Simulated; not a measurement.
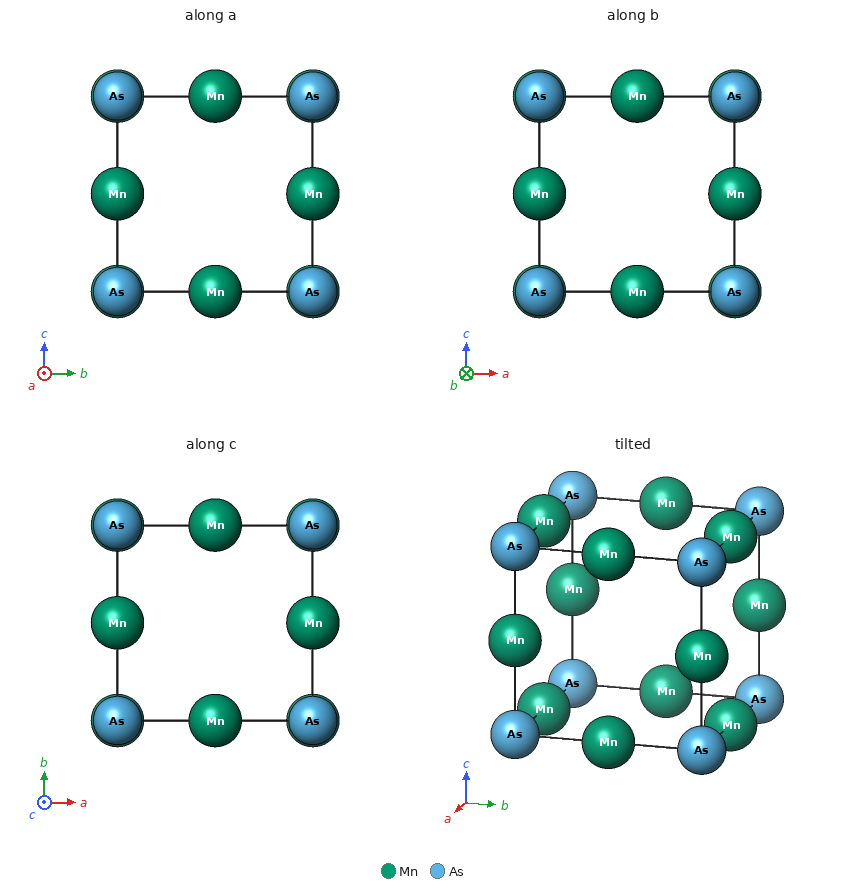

Crystal structure, spheres-only style, seen along the a axis, along the b axis, along the c axis and slightly off an axis. The wireframe shows the conventional unit cell.

Lattice parameters: a = 4.7650 Å, b = 4.7650 Å, c = 4.7650 Å, α = 90.000°, β = 90.000°, γ = 90.000°.

### Set out the cell and atoms as a CIF with its space group and independent sites.

```cif
data_structure
_symmetry_space_group_name_H-M 'P m -3 m'
_symmetry_Int_Tables_number 221
_cell_length_a 4.7650
_cell_length_b 4.7650
_cell_length_c 4.7650
_cell_angle_alpha 90.000
_cell_angle_beta 90.000
_cell_angle_gamma 90.000
_cell_volume 108.19
loop_
_atom_site_label
_atom_site_type_symbol
_atom_site_symmetry_multiplicity
_atom_site_Wyckoff_symbol
_atom_site_fract_x
_atom_site_fract_y
_atom_site_fract_z
_atom_site_occupancy
Mn1 Mn 3 d 0.5000 0.0000 0.0000 1
As1 As 1 a 0.0000 0.0000 0.0000 1
```

The cell started as a structure type filled with these elements by a generator (whether the compound takes this form wasn't checked). Atoms and cell were optimised with DFT PBE, scalar-relativistic, plane waves, PAW.

The PBE cell relaxation behind this (4 atoms in its input) took 2.6 min (wall time) on one thread of Intel Xeon Platinum 8259CL (Skylake/Cascade Lake), with a peak memory of 0.72 GiB. The host was shared with other jobs. The program was a development build.
